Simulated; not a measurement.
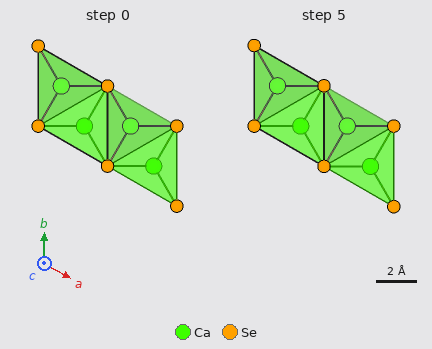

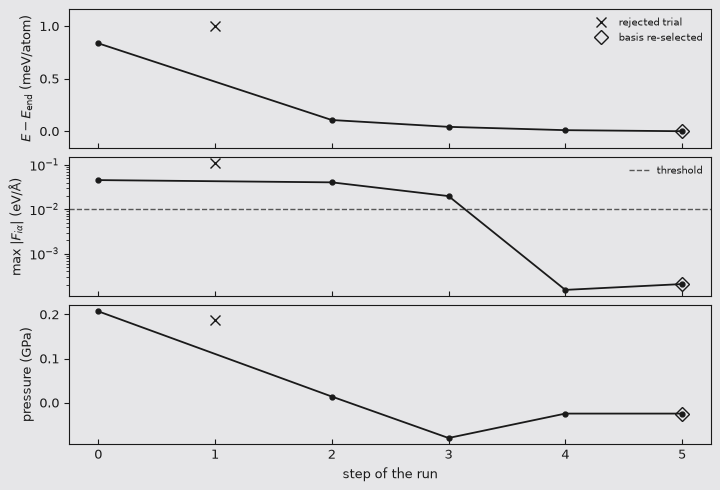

First and last geometry of a relaxation of a crystal of Ca$_{2}$Se (a generated structure, set up in P-3m1), with the history of the run. A polyhedral model of the cell of the calculation, repeated 2 × 1 × 1 with one cell outlined, seen along the c axis.

All numbers below come from DFT PBE, scalar-relativistic, plane waves, PAW.

The input:
```yaml
crystal:
  lattice:
    - [4.0829698941, 0.0, 0.0]
    - [-2.0414849471, 3.5359556512, 0.0]
    - [0.0, 0.0, 6.8303909816]
  atoms:
    - { symbol: Ca, position: [0.6666666667, 0.3333333333, 0.7407513498] }
    - { symbol: Ca, position: [0.3333333333, 0.6666666667, 0.2592486502] }
    - { symbol: Se, position: [0.0, 0.0, 0.0] }
basis:
  ecutwfc: 420
kpoints:
  mp_grid: { grid: [12, 12, 8] }
hamiltonian:
  xc: pbe
scf:
  occupations: { method: gaussian, width: 0.1 }
output:
  forces: true
  stress: true
  eigenvalues: true
  write_density: true
  write_potential: true
  elf: true
  volumetric_format: npy
relax:
  adjacent_minimum: "off"
  f_tol: 0.01
  max_steps: 80
  cell: { stress_tol: 0.05 }
```

Launched with:
```bash
dft run input.yaml --threads 1 --pin off --max-ram 2560MiB --backend cpu --events-out ev --progress --plain --runs-dir out
```

What do the curves and the structures tell?

Answer. It converged. The largest moves relative to the cell, 0.005 Å, are those of Ca1 and Ca2. Ca2 goes along +c. Se stays in place. The drawn cell changes as follows: a = b 4.083 → 4.111 Å (+0.7 %), c 6.830 → 6.786 Å (−0.6 %); the volume changes by +0.7 %. Some distances before and after: Ca1–Se3 2.948 → 2.958 Å. The space group stays P-3m1 (No. 164). Over 3 accepted moves (5 points after the start) the energy falls by 0.8 meV per atom. The largest force component goes from 0.046 to 0.00021 eV/Å. Pressure: 0.21 GPa at the start and −0.02 GPa at the end. The line search rejected the trial step at point 1 of the run, counted from 0. At 1 point the geometry stayed and the basis and grid were re-selected for the new cell (energy shift of less than 0.05 meV per atom at most each time). Cost: 60 s on 1 thread of Intel(R) Xeon(R) Platinum 8488C (Sapphire Rapids), on a shared host, peak memory 0.6 GiB.
